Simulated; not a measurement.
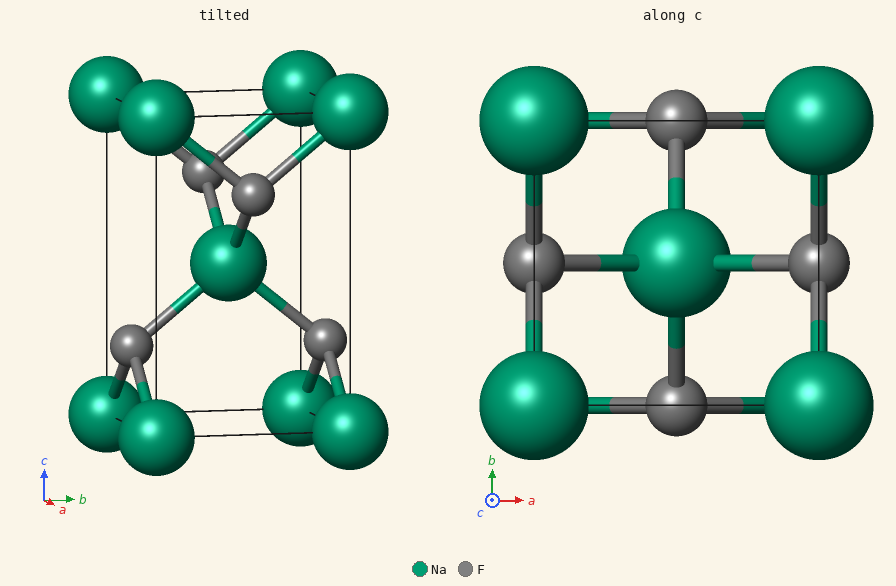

View slightly off an axis and along the c axis, drawn as a ball-and-stick model. The wireframe shows the conventional unit cell.

NaF, space group I-4m2 (No. 119), a = 3.394 Å, b = 3.394 Å, c = 5.468 Å, α = 90.00°, β = 90.00°, γ = 90.00°. The structure comes from a structure type filled with these elements by a generator (whether the compound takes this form wasn't checked). The cell was then strained or its atoms displaced on purpose. It went into a calculation with the program.

This one geometry was computed with an electronic-structure code (DFT, plane waves, PAW) at three levels of theory: HSE06, PBE and r2SCAN. It was relaxed with r2SCAN and then strained.

Question: Which level gives the highest pressure at this volume, and what does that say about its equilibrium volume?

Answer: Highest: PBE (2.8 GPa), which points to the largest equilibrium volume. Lowest, with the smallest volume: r2SCAN (0.8 GPa). Levels within 0.5 GPa of each other can't be told apart.

Question: How does the band gap change with the level of theory?

Answer: PBE: a gap of 5.62 eV, indirect; r2SCAN: a gap of 6.25 eV, indirect; HSE06: a gap of 7.67 eV, indirect.

Question: Collect the results in a table.

Answer:
| level | cutoff (eV) | k-mesh of the run's cell | gap (eV) | pressure (GPa) |
| --- | --- | --- | --- | --- |
| HSE06 | 420 | 6×6×6 | 7.67 | 1.5 |
| PBE | 420 | 8×8×8 | 5.62 | 2.8 |
| r2SCAN | 500 | 8×8×8 | 6.25 | 0.8 |

Gaps are taken on the k-mesh, the band path or extra points of each run.

Wall time of the runs with 2 atoms in the input: PBE single point, 0.78 s; r2SCAN single point, 2 s; HSE06 single point, 12 s. They ran on 4 threads (processor not recorded). This isn't a like-for-like benchmark. The program was a development build.
